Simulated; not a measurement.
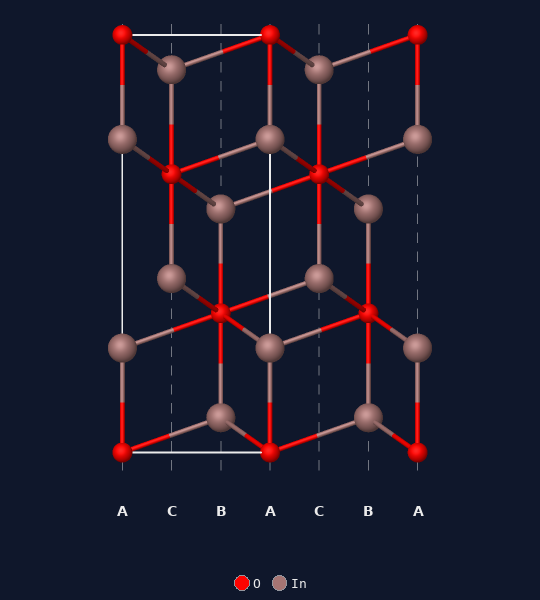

The picture looks along a close-packed row of the hexagonal mesh; [111] points upwards. The dashed lines mark the three columns A (0, 0), B (1/3, 2/3) and C (2/3, 1/3). The box is the hexagonal cell of the face-centred cubic lattice. The sequence starts with the first layer at or above the cell's origin.

The compound is In₂O, taken as the end point of a relaxation with DFT, PBE, PAW with the program's default frozen-core files, scalar-relativistic; the starting structure was generated, so it need not be a known form of this composition.

> Give the sequence of layers in one repeat, with element and column.

O(A) – In(B) – In(A) – O(B) – In(C) – In(B) – O(C) – In(A) – In(C) (nine layers in 11.11 Å).

> How are the O layers alone stacked?

O layers alone: ABC, the cubic close-packed type.

> Which positions between or in the O layers do the other atoms fill?

In: six tetrahedral sites (per hexagonal cell).

Timing: the run behind this (3 atoms in its input) took 12 s of wall time on one thread of Intel Xeon 6975P-C (Granite Rapids), with a peak memory of 0.43 GiB. The host was shared, so the time is rough. The program was a development build.
